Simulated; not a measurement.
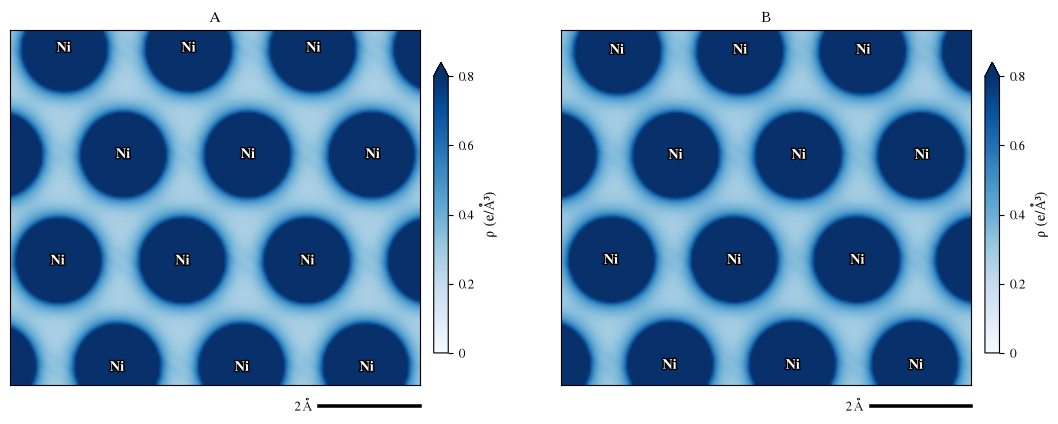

Ni. The valence electron density of two cells that differ in size, on the (11̄0) plane of each (indices in the axes of the calculation cell), at one length scale and on one colour scale: A has 11.0 Å³ an atom and B 10.5.

Theory: DFT, r2SCAN, plane waves (500 eV) with PAW, scalar-relativistic.

The density is the valence pseudo-density of a PAW calculation; it isn't the true density close to the nuclei.

The larger cell:

```cif
data_structure
_symmetry_space_group_name_H-M 'P 1'
_symmetry_Int_Tables_number 1
_cell_length_a 4.3383
_cell_length_b 4.3383
_cell_length_c 2.4858
_cell_angle_alpha 97.835
_cell_angle_beta 97.835
_cell_angle_gamma 147.513
_cell_volume 21.94
loop_
_atom_site_label
_atom_site_type_symbol
_atom_site_fract_x
_atom_site_fract_y
_atom_site_fract_z
_atom_site_occupancy
Ni1 Ni 0.00004 0.99996 0.00000 1
Ni2 Ni 0.74996 0.25004 0.50000 1
```

The smaller cell: a = 4.282 Å, b = 4.282 Å, c = 2.454 Å, α = 97.83°, β = 97.83°, γ = 147.51°.

**What does the compression do to the bonding and the properties?**

From the larger cell to the smaller, the shortest Ni–Ni contact goes from 2.43 to 2.40 Å, and the density at its midpoint from 0.34 to 0.36 e/Å³; the pressure goes from −8 to 0.0 GPa.

Run times: of two timed runs behind this (r2SCAN equation of state; inputs of 2 atoms), the shorter took 2.2 min of wall time and the longer 2.4 min, on one thread of Intel Xeon Platinum 8259CL (Skylake/Cascade Lake). The hosts were shared, so the times are rough. The program was a development build.
